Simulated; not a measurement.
# VO: what the fields show

Input

```
crystal:
  lattice:
    - [0.0, 2.0922048485, 2.0922048485]
    - [2.0922048485, 0.0, 2.0922048485]
    - [2.0922048485, 2.0922048485, 0.0]
  atoms:
    - { symbol: V, position: [0.0, 0.0, 0.0] }
    - { symbol: O, position: [0.5, 0.5, 0.5] }
basis:
  ecutwfc: 420
kpoints:
  mp_grid: { grid: [22, 22, 22] }
hamiltonian:
  xc: pbe
scf:
  occupations: { method: gaussian, width: 0.1 }
output:
  forces: true
  stress: true
  eigenvalues: true
  write_density: true
  write_potential: true
  elf: true
  volumetric_format: npy
relax:
  adjacent_minimum: "off"
  f_tol: 0.01
  max_steps: 80
  cell: { stress_tol: 0.05 }
```

Launched as:

```sh
dft run input.yaml --threads 1 --pin off --max-ram 2560MiB --backend cpu --events-out ev --progress --plain --runs-dir out
```

Below, planes, directions and counts refer to the conventional cell (a = 4.18 Å, b = 4.18 Å, c = 4.18 Å, α = 90.00°, β = 90.00°, γ = 90.00°).

Space group Fm-3m; a structure generated by program, which may or may not match a known phase; computed without spin polarisation.

All numbers below come from DFT PBE, scalar-relativistic, plane waves, PAW.

The density is the valence pseudo-density of a PAW calculation; it isn't the true density close to the nuclei.

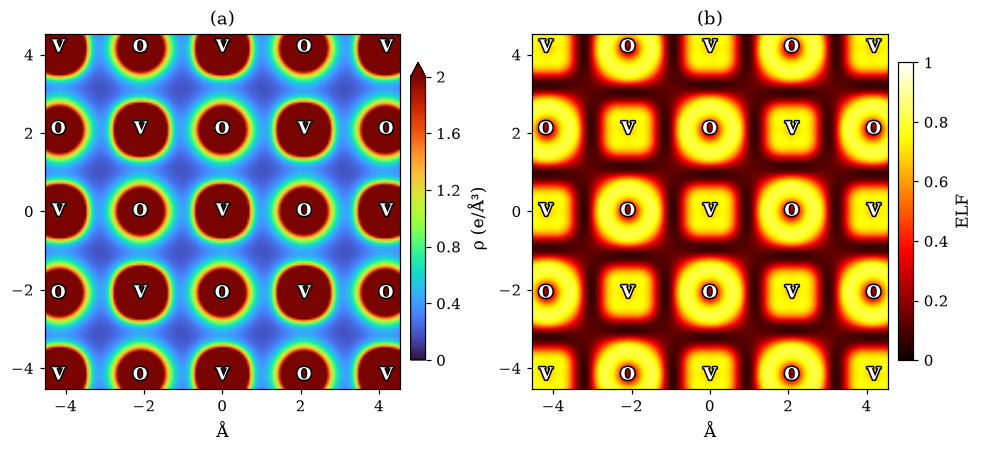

Figure 1. (a) valence pseudo-density; (b) ELF on the (100) plane of the conventional cell.

Q: Describe what can be read from this map.

A: Atoms in the plane: V and O.
V–O (2.09 Å): ρ at the midpoint is about 0.44 e/Å³; the ELF peaks at about 0.80 in the valence shell of O, 0.6 Å from its nucleus, and is about 0.10 at the midpoint (no shared electron pair shows on this line).
Between the atoms the lowest density in this plane is 0.18 e/Å³.
The features right at V lie inside the PAW spheres, where the map follows smoothed inner orbitals and isn't to be read closely.

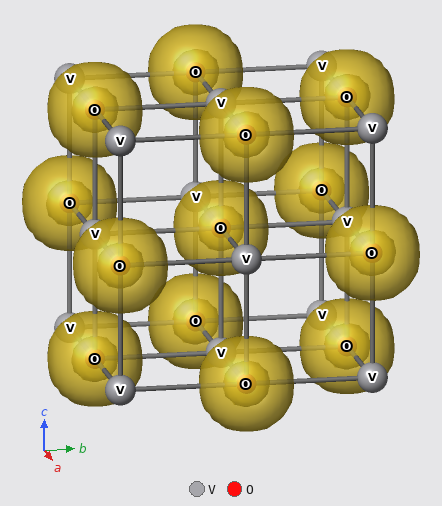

Figure 2. Isosurface of the electron localisation function at 0.7 (yellow), seen slightly off an axis. Core shells and regions of very low density are left out. Sticks mark near contacts.

Q: What do the ELF domains correspond to?

A: The ELF exceeds this value in four regions wrapped around O (the valence shell of each), counted in one cell of 8 atoms. Regions shared between cells count once.

Q: Metal or insulator at this level of theory?

A: It is gapless in this calculation (a metal or semimetal); semilocal functionals without U, or without the true magnetic order, often close the gap of such compounds.

Run time: the PBE cell relaxation behind this (2 atoms in its input) needed 27 s of wall time on one thread of Intel Xeon at 2.5 GHz (Skylake/Cascade Lake), with a peak memory of 0.41 GiB. The host was shared, so the time is rough. The program was a development build.
